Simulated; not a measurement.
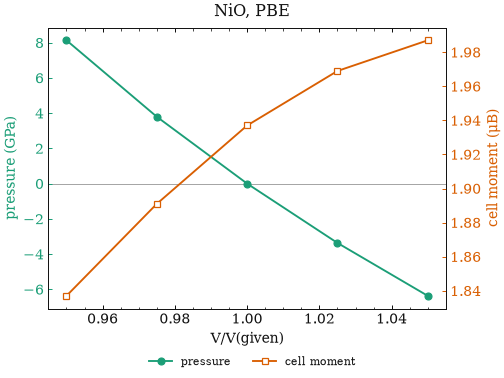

Plotted: pressure and cell moment against V/V(given) for NiO, space group F-43m (No. 216) (cell built by us, not taken from a database).

Cell as given: a = 3.169 Å, b = 3.169 Å, c = 3.169 Å, α = 60.00°, β = 60.00°, γ = 60.00°; 2 atoms.

Computed with an electronic-structure code: periodic Kohn-Sham DFT of a crystal at fixed atoms, scaled to the stated factor times the given cell; pressure positive in compression. Level: PBE, collinear spin. The state reached is ferromagnetic.

method frozen-core PAW; relativity scalar; k mesh 14×14×14; occupations Fermi–Dirac; smearing width 0.03 eV; wave cutoff 420 eV; PAW set soft_2.

V(given) is 11.25 Å³/atom.

**How does the pressure vary with V/V(given)?**

It falls from 8.1 GPa at V/V(given) 0.950 to −6.4 GPa at 1.050, and changes sign near 1.000.

**Read off the course of the cell moment.**

It rises from 1.837 μB at V/V(given) 0.950 to 1.987 μB at 1.050.

**What does the calculation give for the volume at zero pressure from a fit of the pressures?**

11.2 Å³/atom.

**What does the calculation give for the bulk modulus from that fit?**

144 GPa.

Keep in mind: semilocal functional can close the gap of open d or f salts; the moment on Ni can depend on the start.

Cost: 5 timed runs behind this (inputs of 2 atoms) took 9.7 to 27 s of wall time each (median 10 s), on one thread (processor not recorded). The program was a development build.
